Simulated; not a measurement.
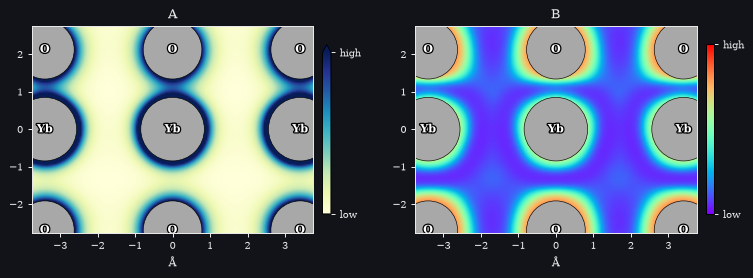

YbO: 2 fields on the (100) plane of the conventional cell, with unlabelled colour scales. Grey discs cover the atomic cores.

Space group I4mm; a generated structure, not necessarily the stable one; built by placing these elements on a known structure type; changed on purpose from its base cell (mode 4 frozen in at -0.264 Å, equal normal strain along x, y and z +0.0000); not relaxed (largest force 1.5 eV/Å); computed pressure about 5 GPa in this cell; computed without spin polarisation; no Hubbard U on the f states and no spin–orbit coupling.

Theory: DFT PBE, scalar-relativistic, plane waves, PAW.

### The panels show electron localisation function and valence pseudo-density in some order. Assign them.

Panel A: valence pseudo-density. Panel B: electron localisation function. From the grid: Yb–O (2.12 Å): ρ at the midpoint is about 0.64 e/Å³; the ELF peaks at about 0.80 in the valence shell of O, 0.6 Å from its nucleus, and drops to about 0.15 between the two atoms: no shared electron pair shows on this line.

Cost: the PBE single point behind this (2 atoms in its input) took 13 s (wall time) on 2 threads of Arm Neoverse V2, with a peak memory of 0.59 GiB. Launch command: `dft run input.yaml --threads 2 --pin off --max-ram 5120MiB --backend cpu --events-out ev --progress --plain --runs-dir out`. The host was shared, so the time is rough. The program was a development build.
